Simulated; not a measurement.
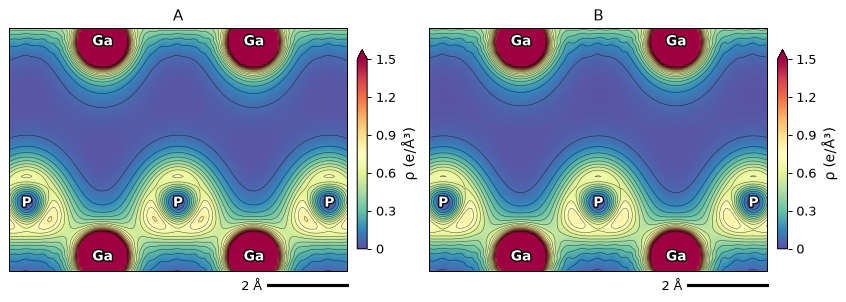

GaP. The valence electron density of two cells that differ in size and shape, on the (101̄) plane of each (indices in the axes of the calculation cell), at one length scale and on one colour scale: B has 21.1 Å³ an atom and A 20.0.

All numbers below come from DFT, r2SCAN with spin-orbit coupling, plane waves, PAW.

In a PAW calculation such maps are meaningful between the atoms, not at the nuclei.

Q: What changes from the larger cell to the smaller?

A: From the larger cell to the smaller, the shortest Ga–P contact goes from 2.39 to 2.35 Å, and the density at its midpoint from 0.53 to 0.57 e/Å³; the pressure goes from −3.2 to 0.9 GPa.

Run times: of two timed runs behind this, the shorter took 4.9 s of wall time and the longer 8.9 s, on one NVIDIA H100 GPU, with 2 threads of AMD EPYC 7R13 (Zen 3). Shared hosts; development build.
